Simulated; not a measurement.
This input was run:

```
crystal:
  lattice:
    - [0.0, 2.0188685302, 2.0188685302]
    - [2.0188685302, 0.0, 2.0188685302]
    - [2.0188685302, 2.0188685302, 0.0]
  atoms:
    - { symbol: Al, position: [0.0, 0.0, 0.0] }
    - { symbol: "N", position: [0.5, 0.5, 0.5] }
kpoints:
  mp_grid: { grid: [10, 10, 10] }
  band_path:
    path:
      - [0.0, 0.0, 0.0]
      - [0.5, 0.0, 0.5]
      - [0.625, 0.25, 0.625]
      - [0.375, 0.375, 0.75]
      - [0.5, 0.5, 0.5]
      - [0.5, 0.25, 0.75]
      - [0.0, 0.5, 0.5]
    npoints: 1
hamiltonian:
  xc: r2scan
scf:
  occupations: { method: fixed }
  n_extra_bands: 4
output:
  forces: true
  stress: true
  eigenvalues: true
```

Launched with:
```bash
dft run input.yaml --threads 2 --pin off --max-ram 2211MiB --backend cpu --events-out ev --progress --plain --runs-dir out
```

What does the calculation give for the electronic structure?

There is a gap; over the k points computed it is 5.52 eV (indirect; the smallest direct gap is 6.53 eV). The upper group of valence states starts about 8.5 eV under the valence-band top, with a gap beneath it; it holds about 6 electrons a cell.

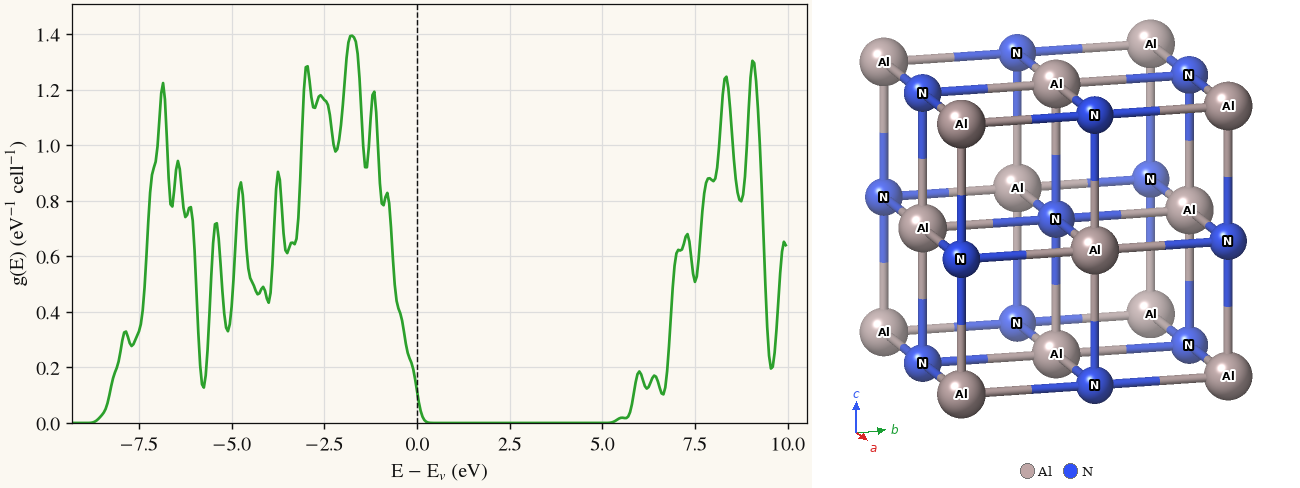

Density of states, beside the structure. Energies are counted from the top of the valence band. The curve is built from the levels of the k mesh with Gaussians 0.3 eV wide, which also blur the band edges.

Cost: the r2SCAN single point behind this (2 atoms in its input) took 2.2 s of wall time on 2 threads of Arm Neoverse N1, with a peak memory of 0.31 GiB. The host was shared, and the program was a development build.
